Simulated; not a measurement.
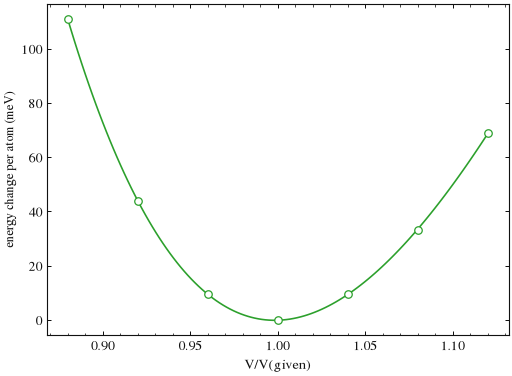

Plotted: energy change per atom against V/V(given) for Pd, space group Fd-3m (No. 227).

The given structure:
```cif
data_structure
_symmetry_space_group_name_H-M 'P 1'
_symmetry_Int_Tables_number 1
_cell_length_a 4.0214
_cell_length_b 4.0214
_cell_length_c 4.0214
_cell_angle_alpha 60.000
_cell_angle_beta 60.000
_cell_angle_gamma 60.000
_cell_volume 45.99
loop_
_atom_site_label
_atom_site_type_symbol
_atom_site_fract_x
_atom_site_fract_y
_atom_site_fract_z
_atom_site_occupancy
Pd1 Pd 0.12500 0.12500 0.12500 1
Pd2 Pd 0.87500 0.87500 0.87500 1
```

Computed with an electronic-structure code: plane-wave DFT, scalar-relativistic PAW made under PBE with cores redone for the functional, no dispersion; the given relaxed cell is scaled uniformly, energy at zero smearing counts from the unscaled cell, pressure at the given Fermi-Dirac smearing is positive in compression. Level: PBEsol, spin-polarised. The state reached is ferromagnetic.

```csv
setting,value
wave cutoff,420 eV
smearing width,0.05 eV
k mesh,11×11×11
```

V(given) is 22.99 Å³/atom.

From this curve and the settings, what does the calculation give for the pressure and largest site moment at the same points?

The pressure falls from 15.07 GPa at V/V(given) 0.88 to −6.97 GPa at 1.12, and changes sign near 1.00. The largest site moment goes from 0.45 μB at V/V(given) 0.88 to 0.46 μB at 1.12, not monotonically, with a high of 0.48 μB at 0.96.

```
V/V(given)  pressure (GPa)  largest site moment (μB)
      0.88           15.07                      0.45
      0.92            8.65                      0.47
      0.96            3.72                      0.48
      1.00           -0.05                      0.48
      1.04           -2.94                      0.47
      1.08           -5.20                      0.46
      1.12           -6.97                      0.46
```

Caveats: search for a lower magnetic state is off.

Run times: 7 timed runs behind this (PBEsol equation of state; inputs of 2 atoms) took 3.6 to 8.5 s of wall time each (median 5.1 s), on 2 threads (processor not recorded). The program was a development build.
